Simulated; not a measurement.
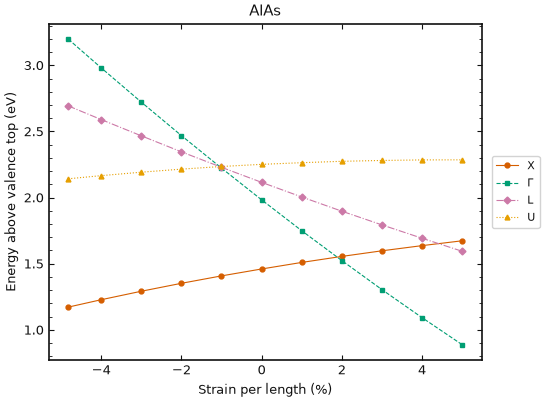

Lowest conduction level at each named k point, counted from the valence-band top at Γ. The names follow the standardised cell of this lattice; in reduced coordinates of the cell that was run, X is (−0.5, −0.5, 0), L is (0, 0, 0.5) and U is (−0.375, −0.375, 0.25).

System: zincblende AlAs, space group F-43m (No. 216), 2 atoms in the primitive cell, relaxed with r2SCAN; unstrained, cubic a = 5.678 Å. All lengths are scaled by the strain listed; symmetry fixes the atoms. Points keep the names and reduced coordinates of the unstrained primitive cell. PBE, built-in PAW set, no spin polarisation, no spin-orbit coupling, 8×8×8 k mesh, 420 eV cutoff, Fermi-Dirac smearing of 0.02 eV.

How does each level move from −4.82 % to +5 %?

X rises by 0.50 eV, Γ falls by 2.31 eV, L falls by 1.10 eV and U rises by 0.15 eV.

Does the lowest of these conduction levels change place?

Going by straight lines between the points, the lowest is the one at X up to about +1.9 % and the one at Γ beyond. With the valence top at Γ, the lowest of these transitions turns from indirect to direct near +1.9 %.

How fast do the levels move with strain?

Straight lines through the points have slopes of +51 at X, −236 at Γ, −112 at L and +15 at U (meV for each 1 % of strain). The points bend away from straight lines by up to 0.05 eV, so these are means over the range.

The values:
| strain | X (eV) | Γ (eV) | L (eV) | U (eV) |
| --- | --- | --- | --- | --- |
| −4.82 % | 1.17 | 3.20 | 2.69 | 2.14 |
| −4 % | 1.23 | 2.98 | 2.59 | 2.17 |
| −3 % | 1.29 | 2.72 | 2.47 | 2.19 |
| −2 % | 1.35 | 2.47 | 2.35 | 2.21 |
| −1 % | 1.41 | 2.22 | 2.23 | 2.23 |
| 0 % | 1.46 | 1.98 | 2.12 | 2.25 |
| +1 % | 1.51 | 1.75 | 2.00 | 2.26 |
| +2 % | 1.56 | 1.52 | 1.90 | 2.27 |
| +3 % | 1.60 | 1.30 | 1.79 | 2.28 |
| +4 % | 1.64 | 1.09 | 1.69 | 2.28 |
| +5 % | 1.67 | 0.89 | 1.59 | 2.29 |

Spin-orbit coupling is left out, which matters for As. LDA, GGA and most meta-GGA functionals understate gaps.

Run times: 11 timed runs behind this (PBE single point; inputs of 2 atoms) took 0.69 to 6 s of wall time each (median 0.86 s), on 2 to 4 threads of AMD EPYC 7R13 (Zen 3), where recorded. Launch command of the longest: `dft run input.yaml --threads 2 --pin off --max-ram 2211MiB --backend cpu --events-out ev --progress --plain --runs-dir out`. Some hosts were shared with other jobs. The program was a development build.
